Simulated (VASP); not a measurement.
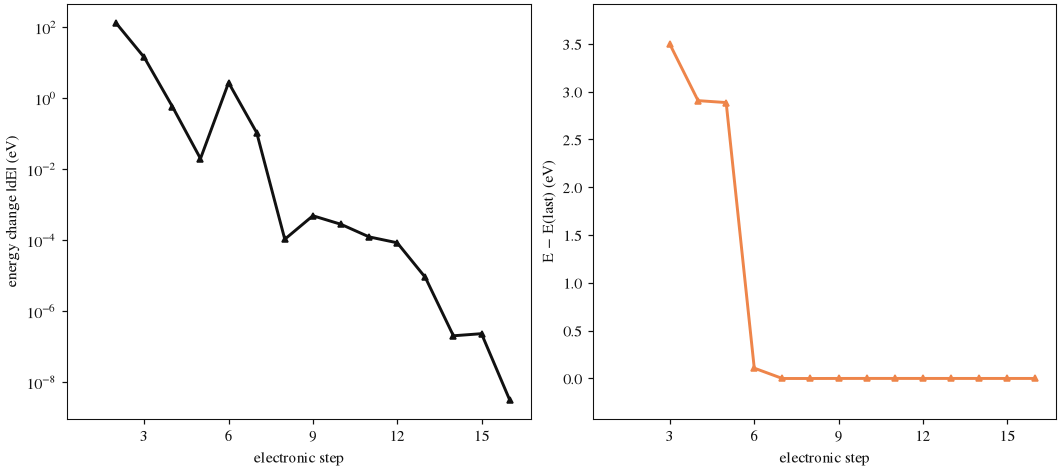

The plot shows the electronic steps of a calculation: energy change |dE|, free energy less its last value. The first two energies lie far off the scale and aren't drawn.

SnS (2 atoms in the cell), run with VASP.

INCAR
```
ENCUT = 520.000000
SIGMA = 0.020000
EDIFF = 1.00e-07
GGA = PE
PREC = Accurate
IBRION = -1
ISIF = 2
ISMEAR = -1
NSW = 0
LASPH = .TRUE.
LCHARG = .FALSE.
LWAVE = .FALSE.
LREAL = .FALSE.
ISPIN = 2
MAGMOM = -3 -3
IVDW = 12
NBANDS = 12
NELM = 89
```

KPOINTS
```
KPOINTS created by Atomic Simulation Environment
0
Gamma
8 8 8
0 0 0
```

POSCAR
```
Sn S
 1.0000000000000000
     0.0390051395000000    2.9135347076000002    2.9135347076000002
     2.9135347076000002    0.0390051395000000    2.9135347076000002
     2.9135347076000002    2.9135347076000002    0.0390051395000000
 Sn  S
   1   1
Cartesian
  0.0000000000000000  0.0000000000000000  0.0000000000000000
  2.9330372773499995  2.9330372773499995  2.9330372773500000
```

> How did this run end?

Converged, in 16 steps. The energy change falls unevenly and jumps up by a factor of two or more twice on the way down, most sharply at step 6 (by a factor of about 100). The jump at step 6 comes where the charge density, held fixed for the first 5 steps, starts to be updated.

> Read the energy change at the first and at the last step drawn.

It starts near 100 and ends near 3 × 10⁻⁹ eV.

The VASP run behind this (2 atoms in its input) needed 47 s on one MPI rank of Intel Xeon Platinum 8488C. Command: `mpirun -np 1 vasp_std`. The host was shared, so the time is rough.
